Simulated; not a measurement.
## Electronic structure of HgSe in real space

```cif
data_structure
_symmetry_space_group_name_H-M 'P 1'
_symmetry_Int_Tables_number 1
_cell_length_a 4.2475
_cell_length_b 4.4999
_cell_length_c 6.1853
_cell_angle_alpha 90.000
_cell_angle_beta 90.000
_cell_angle_gamma 90.000
_cell_volume 118.22
loop_
_atom_site_label
_atom_site_type_symbol
_atom_site_fract_x
_atom_site_fract_y
_atom_site_fract_z
_atom_site_occupancy
Hg1 Hg 0.00000 0.00000 0.99292 1
Hg2 Hg 0.50000 0.50000 0.49292 1
Se1 Se 0.00000 0.50000 0.75708 1
Se2 Se 0.50000 0.00000 0.25708 1
```

Space group Imm2; started from the zincblende prototype, which need not be the ambient phase; changed on purpose from its base cell (shear xy strain +5.8%).

The calculation used DFT, r2SCAN, plane waves, PAW.

In a PAW calculation such maps are meaningful between the atoms, not at the nuclei.

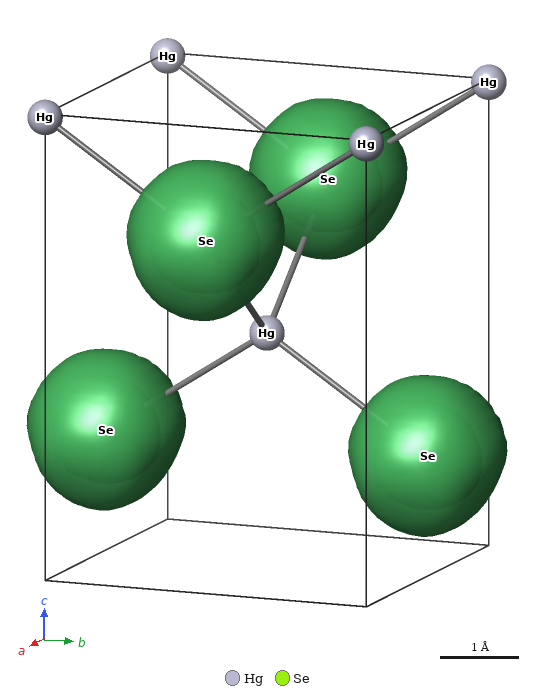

Figure 1. Isosurface of the ELF at 0.75 (green), seen slightly off an axis. Core shells and regions of very low density are left out. Sticks mark near contacts.

Q: Identify the bonds, lone pairs and shells in this picture.

A: The ELF exceeds this value in two regions wrapped around Se (the valence shell of each), counted in one cell of 4 atoms. Regions shared between cells count once. Along the contacts the grid gives the following. Hg–Se (2.68 Å): the ELF is about 0.35 at the midpoint and 0.20 at its lowest between the atoms.

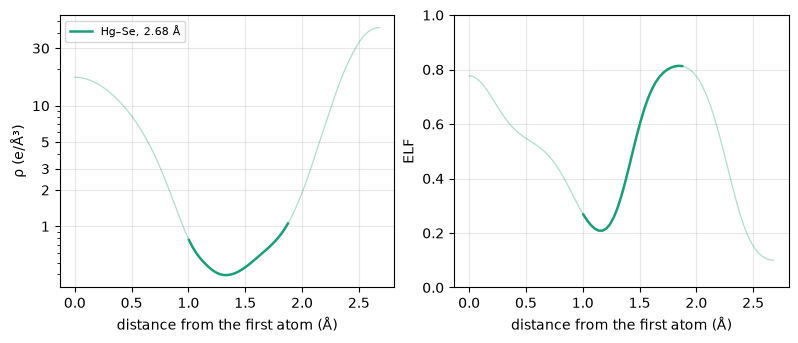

Figure 2. Valence pseudo-density and electron localisation function along straight lines between neighbouring atoms. Thin, pale parts lie inside the atomic spheres.

Q: What can be read from the curves?

A: Hg–Se (2.68 Å): ρ is about 0.39 e/Å³ halfway; the ELF is about 0.35 at the midpoint and 0.20 at its lowest between the atoms.

Cost: the r2SCAN single point behind this (2 atoms in its input) needed 17 s on 4 threads of Arm Neoverse N1. Launch command: `dft run input.yaml --threads 4 --pin off --max-ram 3686MiB --backend cpu --events-out ev --progress --plain --runs-dir out`. The host was shared, so the time is rough. The program was a development build.
